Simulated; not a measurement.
Single-point calculation, with input and output: Ti

- system: Ti (1 atom in the cell)
- method: DFT, PBEsol, PAW with the program's default frozen-core files, scalar-relativistic, no spin polarisation

Its volume is 0.68 times that of the source entry. It belongs to a series of runs on one base structure; here: volume scaled by 0.68, PAW files. Figures and captions count atoms from 1; the log counts them from 0 in places.

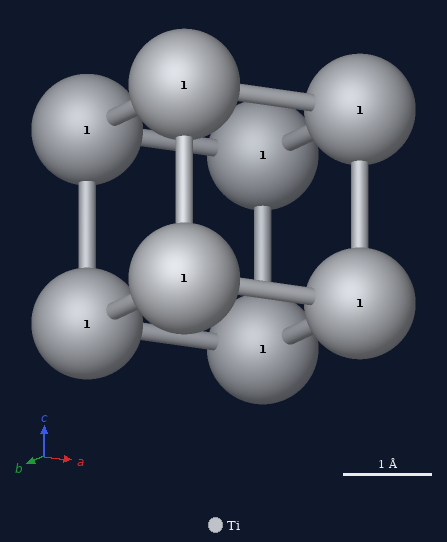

Fig. 1: The input geometry (ball-and-stick view of the cell of the calculation, seen at an oblique angle; atoms are numbered from 1 in the order of the input). An atom can appear more than once, as a periodic image.

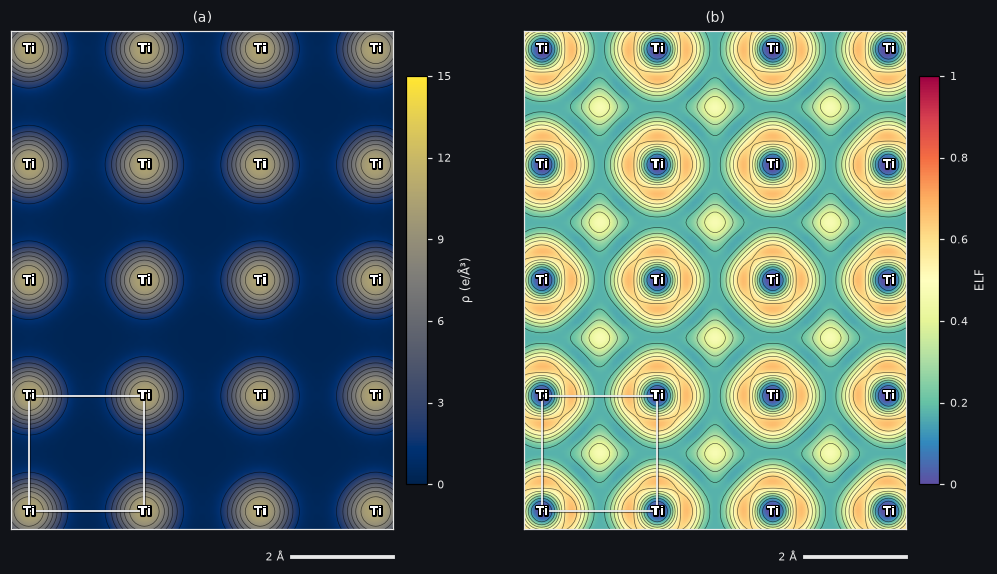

Fig. 2: (a) valence charge density (pseudo); (b) electron localisation function on the (001) plane of the conventional cell. The section cuts through Ti sites. Ti–Ti (2.28 Å): ρ at the midpoint is about 0.48 e/Å³; the ELF is about 0.15 at the midpoint (no shared electron pair). Away from the nuclei the density in this plane falls to 0.25 e/Å³ at its lowest. The strong features right at Ti lie inside the PAW spheres (semicore, d or f shells) and say nothing about bonding. In a PAW calculation such maps are meaningful between the atoms, not at the nuclei.

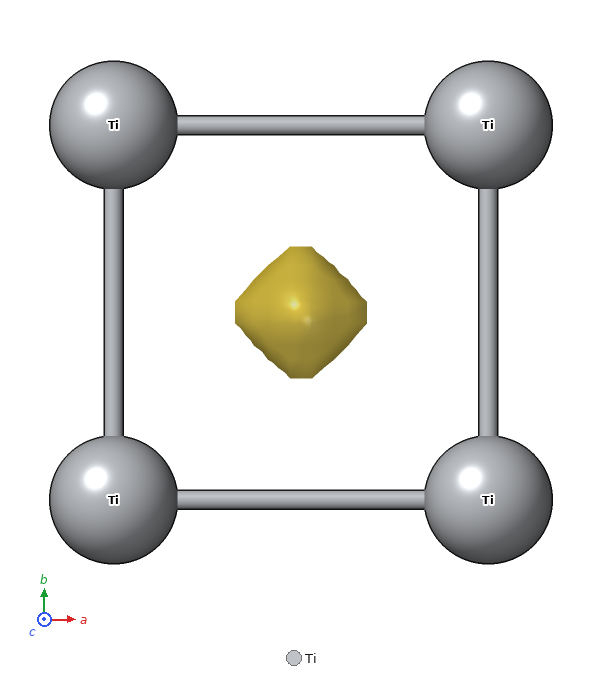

Fig. 3: Isosurface of the ELF at 0.55 (yellow), seen along the c axis. Core shells and regions of very low density are left out. Sticks mark near contacts. The outline is the cell set on symmetry axes. Values along some short contacts: Ti–Ti (2.28 Å): the ELF is about 0.15 at the midpoint (no localised pair between them).

The input that produced these results follows, with the program's output.

**Input**
```yaml
crystal:
  lattice:
    - [2.2826708312, 0.0, 0.0]
    - [0.0, 2.2826708312, 0.0]
    - [0.0, 0.0, 2.2826708312]
  atoms:
    - { symbol: Ti, position: [0.0, 0.0, 0.0] }
kpoints:
  mp_grid: { grid: [14, 14, 14] }
scf:
  occupations: { method: fermi_dirac, width: 0.08 }
hamiltonian:
  xc: pbesol
  pseudopotentials: { kind: paw }
output:
  forces: true
  stress: true
  eigenvalues: true
  populations: true
  write_density: true
  write_potential: true
  elf: true
  volumetric_format: npy
```

Launched with:
```bash
dft run input.yaml --threads 1 --pin off --max-ram 2048MiB --backend cpu --events-out ev --progress --plain --runs-dir out
```

**What the program printed**
```
Engine: dft, aarch64-unknown-linux-gnu
Pseudopotentials: kind: paw
Pseudopotential: Ti, paw, valence charge 12, recommended cutoff 420 eV (normal), Ti.paw
Functional definition: PBEsol
  exchange = pbesol_x
  correlation = pbesol_c
Crystal: 1 atoms, lattice volume = 11.894 Å³
Basis set: ecut = 420 eV, 251 PW (Γ), exchange–correlation on 32×32×32 points (8 copies of the dense FFT grid, shifted against one another)
Bands: 10, of which v1, the nominal top of the filled ones, is band 6 counted from 1 (5 counted from 0)
Symmetry: 48 space group operations
Space group: Pm-3m (ITA 221), of the structure as read, at distance tolerance 2.3e-5 Å
k-points: 120 of 2744
Non-local potential: Ti, projectors of the file, l = 0: 3, l = 1: 2, l = 2: 3, l = 3: 1
PAW form: soft (Blöchl's): semilocal exchange-correlation on the pseudo side does not see the compensation charge
PAW frozen core: Ti, regenerated for the run's functional, and the local potential with it (the file was generated under x = pbe(κ = 0.804, μ = 0.2195149727645171), c = pbe(β = 0.06672455060314922))
PAW one-centre angular grid: Ti, 590 points (default); XC on 64 Gauss nodes
Initial density: superposition of atomic densities (neutral atoms: chi_scale 0, normalization atom), corrected by the library's trained network
Initial wavefunctions: pseudopotential atomic-orbital guess
Functional: x = pbesol(κ = 0.804, μ = 0.12345679012345678), c = pbesol(β = 0.046)
SCF iter   1: F=—  HF=-2472.249590 eV  |F-HF|=—  |Δ(HF+E_count)|=         —  Δρ=1.40e-2  dr2=9.90e-3  ethr=1.77e-3  ⟨swp⟩=4.5  Hψ=6585  notcnv=0
preconditioner: auto → none  [metal: Δε(μ)=0.005 eV  Ē_g=24.202 eV  σ=0.080 eV  W_gap=0.02  n_scr=0 (ndim 8)  ℏωp=34.0 eV  f_vac=0.000  D(μ)=1.61/eV (n_scr^D=26)]
SCF iter   2: F=—  HF=-2472.247744 eV  |F-HF|=—  |Δ(HF+E_count)|=   1.85e-3  Δρ=6.48e-3  dr2=2.02e-3  ethr=8.25e-5  ⟨swp⟩=1.0  Hψ=2160  notcnv=0
SCF iter   3: F=—  HF=-2472.247382 eV  |F-HF|=—  |Δ(HF+E_count)|=   3.63e-4  Δρ=2.13e-4  dr2=1.82e-6  ethr=1.68e-5  ⟨swp⟩=1.0  Hψ=1200  notcnv=0
SCF iter   4: F=—  HF=-2472.247347 eV  |F-HF|=—  |Δ(HF+E_count)|=   3.42e-5  Δρ=7.83e-5  dr2=5.29e-7  ethr=1.51e-8  ⟨swp⟩=2.0  Hψ=1959  notcnv=0
iter 5 did not close the SCF: its close was put off for the readings that it lacked (scf_convergence_deferred on its scf_iter line)
SCF iter   5: F=-2472.247347 eV  HF=-2472.247347 eV  |F-HF|=5.65e-9  |Δ(HF+E_count)|=   2.10e-7  Δρ=1.24e-5  dr2=1.40e-8  ethr=4.41e-9  ⟨swp⟩=2.3  Hψ=1865  notcnv=0
SCF iter   6: F=-2472.247347 eV  HF=-2472.247347 eV  |F-HF|=1.95e-10  |Δ(HF+E_count)|=   1.92e-9  Δρ=3.47e-6  dr2=5.03e-10  ethr=1.16e-10  ⟨swp⟩=4.2  Hψ=5450  notcnv=0
SCF 1 converged in 6 iterations: F = -2472.247347 eV  dr2 = 5.03e-10
  greatest PAW one-centre occupation: 0.999 electrons in one spin orbital (limit 2), on the Ti atom at site 0 (counted from 0), in its partial waves of l = 0
SCF converged after 6 iterations
Free energy (F): -2472.247347 eV
Harris-Foulkes:  -2472.247347 eV  (|F-HF|=1.95e-10)
Internal energy: -2472.213691 eV  (E = F + TS)
E sigma→0 (E₀):  -2472.230519 eV
Entropy (-TS):   -0.033656 eV (-33.656 meV/atom)
Fermi energy:    20.092941 eV
--- Per-component energies (eV) ---
  E_band       = -70.959100
  E_kinetic    = 286.817402
  E_local      = -647.200587  (includes V_loc(G=0)·N_el)
  E_nonlocal   = 14.297193
  E_hartree    = 289.392752
  E_xc         = -100.180633
  E_vxc        = -126.200229  (∫ρ·V_xc dr)
  E_paw        = -1026.796975  (= ΣΔE_a)
  E_vpaw       = -177.458143  (= ΣTr[D̂ρ^β])
  E_aug_tail   = 0.000120  (compensation charges beyond the density's cutoff)
  E_ewald      = -1288.682347
  E_core_change = 0.139384  (= ΣΔE_core)
  E_smearing   = -0.033656  (= −TS)
  E_closure    = 0.000000  (closes the sum)
  Σ components = -2472.247347   (vs F -2472.247347, Δ=0.00e0)
--- Forces (eV/Å), atoms counted from 1 ---
  atom   1  Ti    -0.00000000    -0.00000000     0.00000000
  max |Σ_I F_I| component: 1.19e-31 eV/Å
--- Stress (GPa, compression-positive) ---
       62.959955      -0.000000       0.000000
       -0.000000      62.959955       0.000000
        0.000000       0.000000      62.959955
  P = ⅓ Tr σ = 62.9600 GPa (629.600 kbar)
--- Band table (eV; the first three rows and the last of 120) ---
  k-point 0: bands = ["-36.2429", "-10.9399", "-10.9399", "-10.9399", "13.8944", "17.4829", "17.4829", "26.2247", "26.2247", "26.2247"]
  k-point 1: bands = ["-36.2162", "-11.0978", "-10.9265", "-10.9265", "14.0914", "17.5368", "17.6931", "26.0106", "26.0106", "26.2404"]
  k-point 2: bands = ["-36.1407", "-11.5287", "-10.8889", "-10.8889", "14.6300", "17.6908", "18.3011", "25.4467", "25.4467", "26.2845"]
  k-point 119: bands = ["-34.6469", "-12.8221", "-12.8221", "-12.8221", "17.3218", "17.3218", "17.3218", "28.4771", "28.4771", "29.5546"]
--- Löwdin populations: 1 site ---
  site symbol       q [e]
     0     Ti     11.9332
  spilling = 0.005564 (of n_electrons = 12.000000)
```

**File populations.tsv**
```
# site	symbol	l	j	q
# orbitals = lowdin
# n_electrons = 12.000000
# spilling = 0.005564
0	Ti	0_3S	-	1.816537
0	Ti	0_4S	-	0.728496
0	Ti	1_3P	-	5.927309
0	Ti	2_3D	-	3.460890
```

**File rho_z.tsv**
```
# z_ang	rho[e/angstrom^3]
# format = dft-planar-average/11
# lattice	2.282670831	0.000000000	0.000000000
# lattice	0.000000000	2.282670831	0.000000000
# lattice	0.000000000	0.000000000	2.282670831
# sites	1
# site	22	0.000000000	0.000000000	0.000000000
0.000000	2.200649e0
0.142667	2.064588e0
0.285334	1.694575e0
0.428001	1.208173e0
0.570668	7.659310e-1
0.713335	4.756820e-1
0.856002	3.378104e-1
0.998668	2.871870e-1
1.141335	2.739794e-1
1.284002	2.871870e-1
1.426669	3.378104e-1
1.569336	4.756820e-1
1.712003	7.659310e-1
1.854670	1.208173e0
1.997337	1.694575e0
2.140004	2.064588e0
```

**File v_z.tsv**
```
# z_ang	v_es[eV]	v_tot[eV]
# format = dft-planar-average/11
# xc	pbesol
# density_cutoff_ev	1680
# datasets	Ti=:simpson_from_first_knot:soft:shift=-797321
# lattice	2.282670831	0.000000000	0.000000000
# lattice	0.000000000	2.282670831	0.000000000
# lattice	0.000000000	0.000000000	2.282670831
# sites	1
# site	22	0.000000000	0.000000000	0.000000000
0.000000	1.750423e0	-1.366809e1
0.142667	2.189925e0	-1.303778e1
0.285334	3.542929e0	-1.111879e1
0.428001	5.839551e0	-7.961092e0
0.570668	8.949907e0	-3.822363e0
0.713335	1.242102e1	6.339153e-1
0.856002	1.554407e1	4.486111e0
0.998668	1.750596e1	6.772625e0
1.141335	1.807265e1	7.377476e0
1.284002	1.750596e1	6.772625e0
1.426669	1.554407e1	4.486111e0
1.569336	1.242102e1	6.339153e-1
1.712003	8.949907e0	-3.822363e0
1.854670	5.839551e0	-7.961092e0
1.997337	3.542929e0	-1.111879e1
2.140004	2.189925e0	-1.303778e1
```

**Key numbers**

```json
{"quantity": "outcome", "value": "converged"}
{"quantity": "space group (tolerance 0.01 Å)", "value": "Pm-3m (221)"}
{"quantity": "electrons treated", "value": "12"}
{"quantity": "free energy", "value": "−2472.2473 eV"}
{"quantity": "Fermi energy", "value": "20.093 eV"}
{"quantity": "pressure", "value": "62.96 GPa"}
{"quantity": "largest force (length of the vector)", "value": "under 0.001 eV/Å"}
{"quantity": "hardware", "value": "1 thread of Arm Neoverse V1, 112 GiB of memory available, shared host"}
{"quantity": "wall time", "value": "1.6 s"}
{"quantity": "peak memory", "value": "0.27 GiB"}
```

**Remarks**

The cell is under a pressure of 63 GPa at this level, so it is not at its volume of zero pressure.
